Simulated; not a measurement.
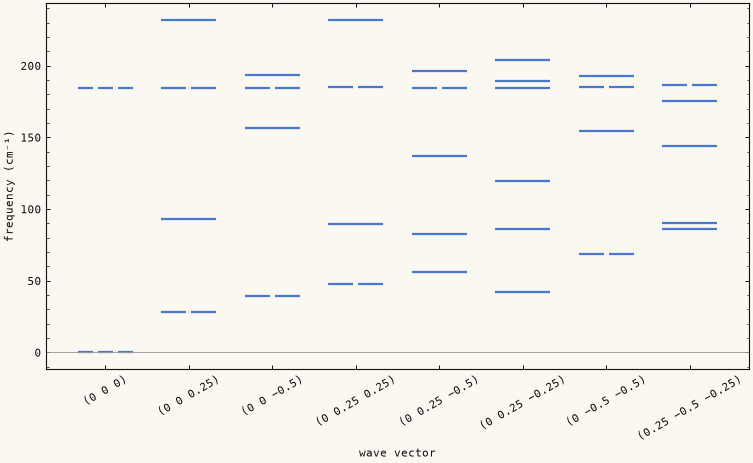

Plotted: phonon frequencies at several wave vectors (in fractions of the reciprocal vectors of the given cell) for NaCl, space group F-43m (No. 216) (cell built by us, not taken from a database). Imaginary frequencies are drawn as negative.

The given structure:
```
CELL_PARAMETERS angstrom
0.00000 3.12721 3.12721
3.12721 0.00000 3.12721
3.12721 3.12721 0.00000
ATOMIC_POSITIONS crystal
Na 0.75000 0.75000 0.75000
Cl 0.50000 0.50000 0.50000
```

Calculation: harmonic phonon frequencies at the irreducible points of a q mesh with atoms at rest in the given cell, q in fractions of the reciprocal cell vectors, no long-range term at q = 0, imaginary frequencies are negative, the first points where there are many; plane waves with PAW datasets. Level: PBE, no spin polarisation.

```json
{"setting": "wave cutoff", "value": "420 eV"}
{"setting": "k mesh", "value": "8×8×8"}
{"setting": "occupations", "value": "fixed"}
{"setting": "pressure", "value": "0 GPa"}
{"setting": "phonon method", "value": "linear response"}
{"setting": "q mesh", "value": "4×4×4"}
```

Are there unstable modes?

No frequency is imaginary, so the structure is stable to these displacements at the wave vectors computed.

What is the highest frequency?

The highest mode among the wave vectors computed lies at 232.0 cm⁻¹, at (0 0.25 0.25) (at the zone centre itself the field of polar modes is left out).

Run time: the PBE phonon run behind this took 4.6 min on one thread of Arm Neoverse V2, with a peak memory of 1 GiB. The command was `dft run input.yaml --threads 1 --pin off --max-ram 2048MiB --backend cpu --events-out ev --progress --plain --runs-dir out`. The host was shared, and the program was a development build.
